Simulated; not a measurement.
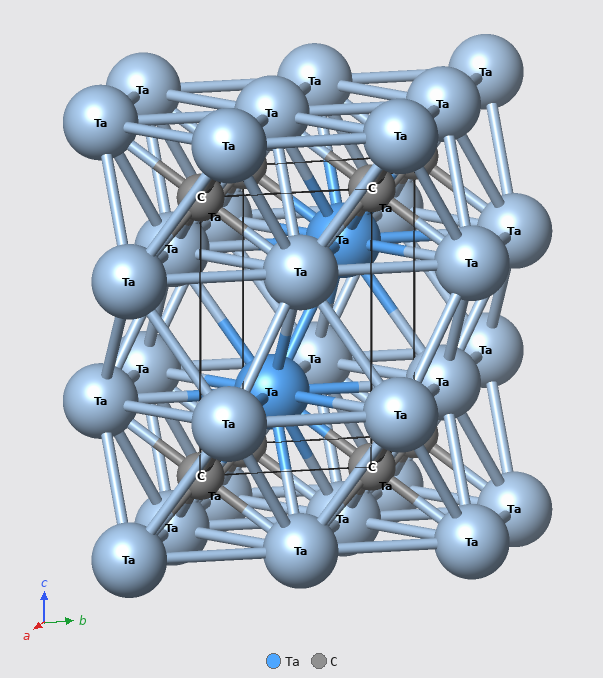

An orthographic ball-and-stick view of the structure, slightly off an axis. The edges of the conventional unit cell are marked. Every bond is drawn to its end, so some atoms lie outside the box, in fainter colours.

Ta2C, space group P-3m1 (No. 164), a = 3.122 Å, b = 3.122 Å, c = 4.962 Å, α = 90.00°, β = 90.00°, γ = 120.00°. The structure comes from a structure type filled with these elements by a generator (whether the compound takes this form wasn't checked). Earlier steps of the study may have refined or changed the cell and positions. It was run through an electronic-structure code as a DFT input.

This one geometry was computed with an electronic-structure code (DFT, plane waves, PAW) at three levels of theory: PBE, LDA and r2SCAN.

> Which level gives the highest pressure at this volume, and what does that say about its equilibrium volume?

Highest: PBE (0.0 GPa), which points to the largest equilibrium volume. Lowest, with the smallest volume: LDA (-12.0 GPa). Levels within 0.5 GPa of each other can't be told apart.

> How does the band gap change with the level of theory?

All levels give a metal.

> Collect the results in a table.

| level | cutoff (eV) | k-mesh of the run's cell | gap (eV) | pressure (GPa) |
| --- | --- | --- | --- | --- |
| PBE | 420 | 18×18×10 | metal | 0.0 |
| LDA | 420 | 18×18×10 | metal | -12.0 |
| r2SCAN | 500 | 18×18×10 | metal | -3.0 |

Gaps are taken on the k-mesh, the band path or extra points of each run.

Wall times with 3 atoms in the input: LDA single point, 60 s; PBE single point, 64 s; r2SCAN single point, 1.8 min. They ran on one thread of Intel Xeon at 2.7 GHz. Launch command: `dft run input.yaml --threads 1 --pin off --max-ram 2560MiB --backend cpu --events-out ev --progress --plain --runs-dir out`. This isn't a like-for-like benchmark. The hosts were shared, and the program was a development build.
